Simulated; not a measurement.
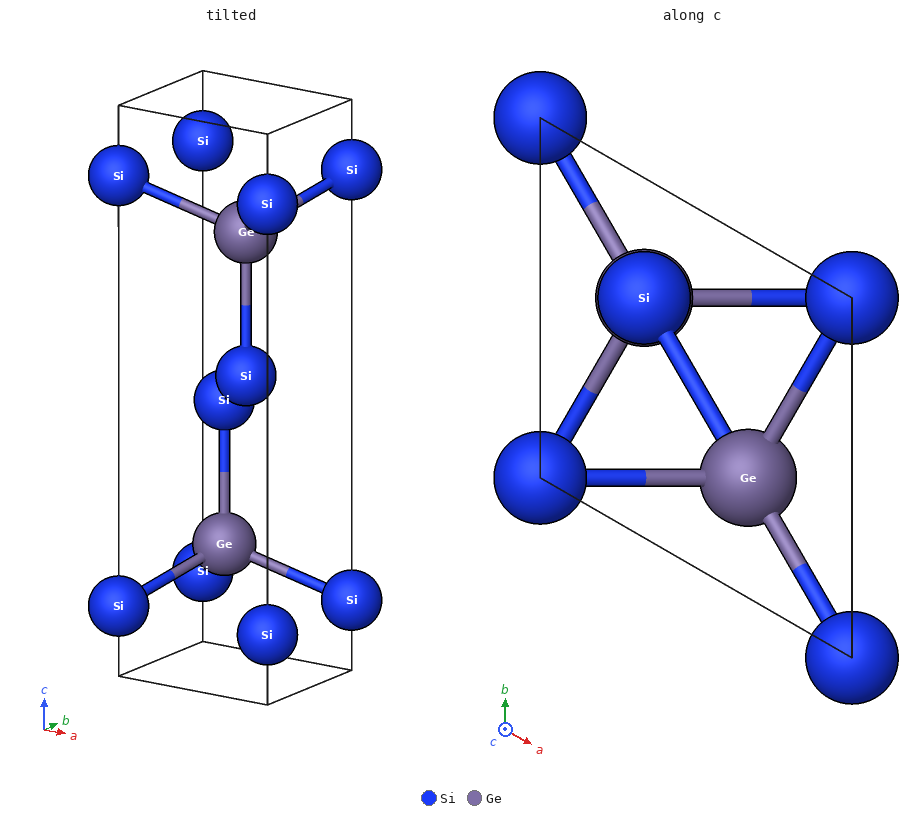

The figure gives a ball-and-stick picture of the atoms, viewed slightly off an axis and along the c axis. Atoms at the boundary of the conventional unit cell (the box) are drawn once for each face, edge or corner they touch.

Si2Ge, space group P-3m1 (No. 164), a = 3.897 Å, b = 3.897 Å, c = 9.542 Å, α = 90.00°, β = 90.00°, γ = 120.00°. The structure comes from a structure type filled with these elements by a generator (whether the compound takes this form wasn't checked). Earlier steps of the study, as a rule a relaxation of our own, may have changed the cell and positions, so they can lie some per cent off the listed ones. It was run through an electronic-structure code as a DFT input.

This one geometry was computed with an electronic-structure code (DFT, plane waves, PAW) at five levels of theory: HSE06, r2SCAN, PBE0, PBE and PBE with spin-orbit coupling. It was relaxed beforehand with r2SCAN.

> Which level gives the highest pressure at this volume, and what does that say about its equilibrium volume?

Highest: PBE (2.0 GPa) and PBE with spin-orbit coupling (2.0 GPa), which points to the largest equilibrium volume. Lowest, with the smallest volume: HSE06 (0.1 GPa), r2SCAN (0.0 GPa) and PBE0 (-0.1 GPa). Levels within 0.5 GPa of each other can't be told apart.

> How does the band gap change with the level of theory?

PBE with spin-orbit coupling: a gap of 0.49 eV, indirect; PBE: a gap of 0.57 eV, indirect; r2SCAN: a gap of 0.74 eV, indirect; HSE06: a gap of 1.08 eV, indirect; PBE0: a gap of 1.71 eV, indirect.

> Collect the results in a table.

| level | cutoff (eV) | k-mesh of the run's cell | gap (eV) | pressure (GPa) |
| --- | --- | --- | --- | --- |
| HSE06 | 420 | 6×6×2 | 1.08 | 0.1 |
| r2SCAN | 500 | 12×12×4 | 0.74 | 0.0 |
| PBE0 | 420 | 6×6×2 | 1.71 | -0.1 |
| PBE | 420 | 12×12×4 | 0.57 | 2.0 |
| PBE with spin-orbit coupling | 420 | 12×12×4 | 0.49 | 2.0 |

Gaps are taken on the k-mesh, the band path or extra points of each run.

Time and hardware: 5 timed runs behind this (inputs of 6 atoms) took 1.7 to 34 s of wall time each (median 8 s), on 4 threads of AMD EPYC 9R45 (Zen 5). Among them: PBE band structure, 1.7 s; r2SCAN single point, 3.1 s; PBE0 single point, 31 s; HSE06 single point, 34 s. Launch command: `dft run input.yaml --threads 4 --pin off --max-ram 6451MiB --backend cpu --events-out ev --progress --plain --runs-dir out`. Each time covers all that its run computed. The hosts were shared, so the times are rough. The program was a development build.
